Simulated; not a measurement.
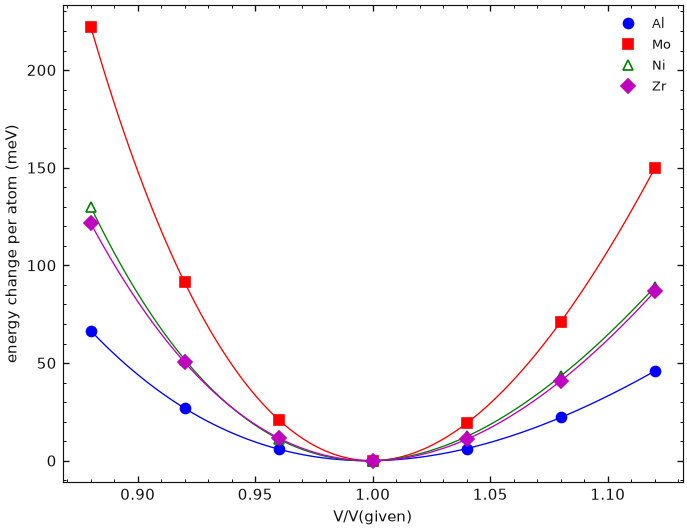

Caption: Energy change per atom against V/V(given), with one curve for each element, for Al, Mo, Ni and Zr (all in space group P6/mmm (No. 191)).

Settings that differ: Al: k mesh 9×9×13; Mo: k mesh 9×9×14; Ni: k mesh 10×10×15; Zr: k mesh 8×8×11; V(given) differs: Al 16.84 Å³/atom, Mo 15.63 Å³/atom, Ni 10.54 Å³/atom, Zr 22.21 Å³/atom.

The fitted equilibrium volumes, smallest first, are Ni 10.52, Mo 15.62, Al 16.81, Zr 22.20 Å³/atom. The fitted bulk moduli, smallest first, are Al 72, Zr 102, Ni 225, Mo 257 GPa.

Method: plane-wave DFT, scalar-relativistic PAW made under PBE with cores redone for the functional, no dispersion; the given relaxed cell is scaled uniformly, energy at zero smearing counts from the unscaled cell, pressure at the given Fermi-Dirac smearing is positive in compression. Level: PBEsol, no spin polarisation.

- wave cutoff: 420 eV
- smearing width: 0.1 eV

Note: held non-magnetic: a magnetic state may lie lower (Ni).

One of the inputs:
```
crystal:
  lattice:
    - [3.7667879463, 0.0, 0.0]
    - [-1.8833939732, 3.2621340522, 0.0]
    - [0.0, 0.0, 2.2654277508]
  atoms:
    - { symbol: Ni, position: [1.0, 1.0, 0.0] }
    - { symbol: Ni, position: [0.3333333333, 0.6666666667, 0.5] }
    - { symbol: Ni, position: [0.6666666667, 0.3333333333, 0.5] }
hamiltonian:
  xc: pbesol
  pseudopotentials:
    kind: paw
    paw:
      Ni: "pseudopotentials/Ni.paw"
basis:
  ecutwfc: 420
  fft_grid_basis: typed
kpoints:
  mp_grid: { grid: [10, 10, 15], shift: [0, 0, 0] }
magnetization:
  spin_polarized: false
scf:
  occupations: { method: fermi_dirac, width: 0.1 }
  lower_state_search: "off"
output:
  stress: true
  write_density: true
  write_potential: true
  elf: true
  volumetric_format: npy
```

Timing: 28 timed runs behind this (PBEsol equation of state; inputs of 3 atoms) needed 1.4 to 6.2 s of wall time each (median 3.4 s), on 2 threads of Arm Neoverse V1 or Intel Xeon Platinum 8375C (Ice Lake), where recorded. Some hosts were shared, so the times are rough. The program was a development build.
